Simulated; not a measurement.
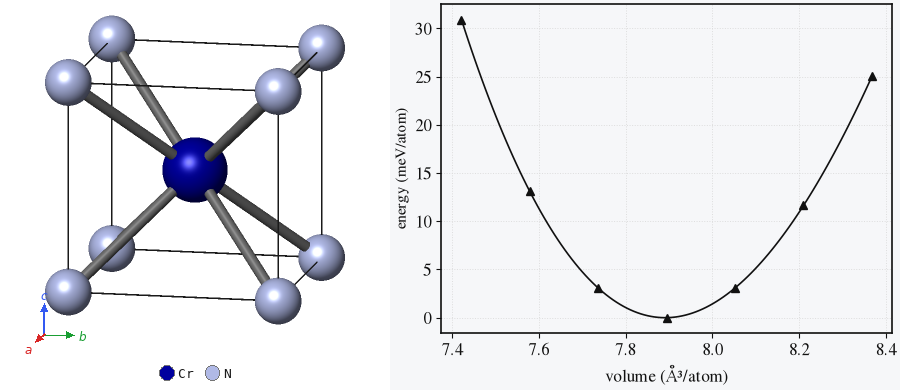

Plotted: energy against volume for CrN, space group Pm-3m (No. 221) (cell built by us, not taken from a database). The conventional cell is drawn beside the plot.

Starting cell:
```
CELL_PARAMETERS angstrom
2.50869 0.00000 0.00000
0.00000 2.50869 0.00000
0.00000 0.00000 2.50869
ATOMIC_POSITIONS crystal
Cr 0.50000 0.50000 0.50000
N 0.00000 0.00000 0.00000
```

Computed with an electronic-structure code: plane-wave DFT, collinear spins; energies at scaled volumes of the given cell, shape and fractions fixed, counted from the fit's minimum, third-order Birch-Murnaghan fit. Level: PBE, collinear spin.

- k mesh: 11×11×11
- occupations: Fermi–Dirac
- smearing width: 0.05 eV
- potentials: built-in PAW
- wave cutoff: 420 eV
- density cutoff: 1680 eV

From this curve and the settings, what does the calculation give for the pressure at the same points?

The pressure falls from 22.26 GPa at volume 7.4206 Å³/atom to −15.78 GPa at 8.3679 Å³/atom, and changes sign near 7.89 Å³/atom.

| volume (Å³/atom) | pressure (GPa) |
| --- | --- |
| 7.4206 | 22.26 |
| 7.5785 | 13.98 |
| 7.7364 | 6.52 |
| 7.8943 | −0.15 |
| 8.0521 | −6.07 |
| 8.2100 | −11.23 |
| 8.3679 | −15.78 |

Cost: a run of the PBE equation of state behind this (2 atoms in its input) took 16 s of wall time on one thread of Intel Xeon at 2.3 GHz. The host was shared, and the program was a development build.
